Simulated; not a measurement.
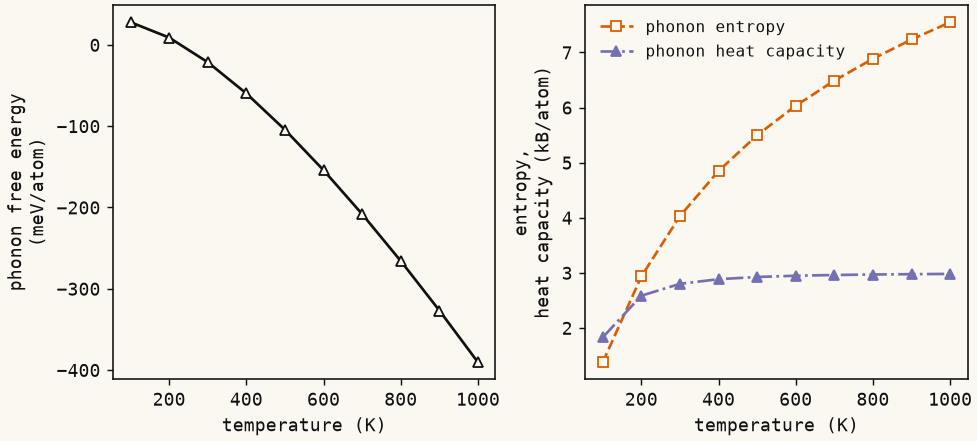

The picture above shows the phonon free energy, phonon entropy and phonon heat capacity against temperature for LaS, space group Fm-3m (No. 225) (cell built by us, not taken from a database).

Cell as given: a = 4.105 Å, b = 4.105 Å, c = 4.105 Å, α = 60.00°, β = 60.00°, γ = 60.00°; 2 atoms.

How it was computed, with an electronic-structure code: plane-wave density functional theory, PAW datasets, Gaussian smearing 0.15 eV: harmonic lattice thermodynamics at fixed volume from displacements in the supercell given; kB is Boltzmann's constant. Level: PBEsol, no spin polarisation.

- PAW set: soft_2
- wave cutoff: 420 eV
- symmetry use: detected
- k mesh of unit cell: 10×10×10
- supercell: (2, 2, 2)

Give the values behind the plot as a table.

| temperature (K) | phonon free energy (meV/atom) | phonon entropy (kB/atom) | phonon heat capacity (kB/atom) |
| --- | --- | --- | --- |
| 100 | 28 | 1.376 | 1.829 |
| 200 | 9 | 2.935 | 2.585 |
| 300 | −21 | 4.031 | 2.801 |
| 400 | −60 | 4.850 | 2.885 |
| 500 | −104 | 5.499 | 2.925 |
| 600 | −154 | 6.034 | 2.948 |
| 700 | −208 | 6.490 | 2.961 |
| 800 | −266 | 6.886 | 2.970 |
| 900 | −327 | 7.236 | 2.976 |
| 1000 | −390 | 7.550 | 2.981 |

Limits of the calculation: a metal or a gap under 0.1 eV, low and unstable modes depend on mesh and smearing.

Cost: a run of the PBEsol phonon calculation behind this needed 41 s on 4 threads of Intel Xeon Platinum 8259CL (Skylake/Cascade Lake), with a peak memory of 1.5 GiB. The command was `dft run input.yaml --threads 4 --pin off --max-ram 8192MiB --backend cpu --events-out ev --progress --plain --runs-dir out`. The host was shared, and the program was a development build.
